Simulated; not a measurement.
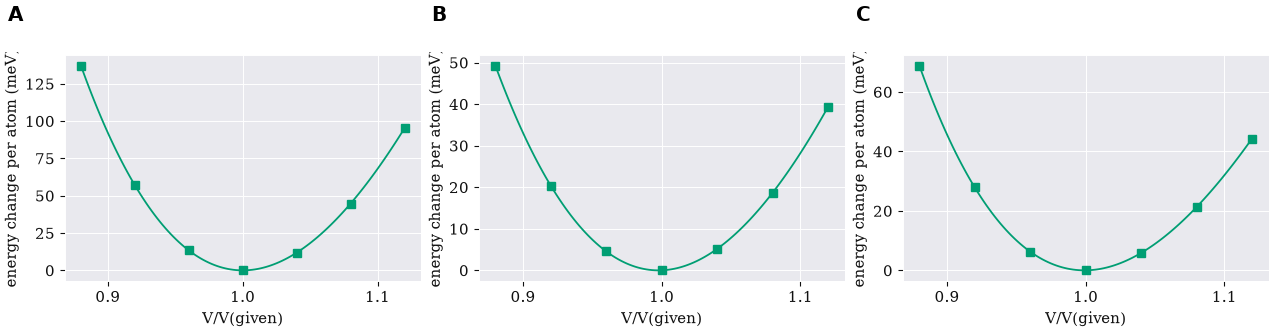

Each panel shows the energy change per atom against V/V(given) for one of these solids: Br, Cmce (No. 64), 27.5 Å³/atom; C, P6_3/mmc (No. 194), 8.6 Å³/atom; Hf, Fd-3m (No. 227), 30.2 Å³/atom.

Method: plane-wave DFT, scalar-relativistic PAW made under PBE with cores redone for the functional, no dispersion; the given relaxed cell is scaled uniformly, energy at zero smearing counts from the unscaled cell, pressure at the given Fermi-Dirac smearing is positive in compression. Level: LDA, no spin polarisation.

Which panel belongs to which solid?

Answer. A is C (energy change per atom from 0 meV to 137 meV, V0 8.555 Å³/atom, B0 294 GPa); B is Hf (energy change per atom from 0.00 meV to 49.28 meV, V0 30.09 Å³/atom, B0 32.4 GPa); C is Br (energy change per atom from 0.00 meV to 68.86 meV, V0 27.49 Å³/atom, B0 44.1 GPa).

For Br, limits of the calculation: bonds stretch with the cell, so the curve is stiffer than the relaxed crystal.

For C, limits of the calculation: bonds stretch with the cell, so the curve is stiffer than the relaxed crystal.

Time and hardware: 21 timed runs behind this (inputs of 2 to 4 atoms) took 0.41 to 4 s of wall time each (median 2.5 s), on 2 to 4 threads (processor not recorded). The program was a development build.
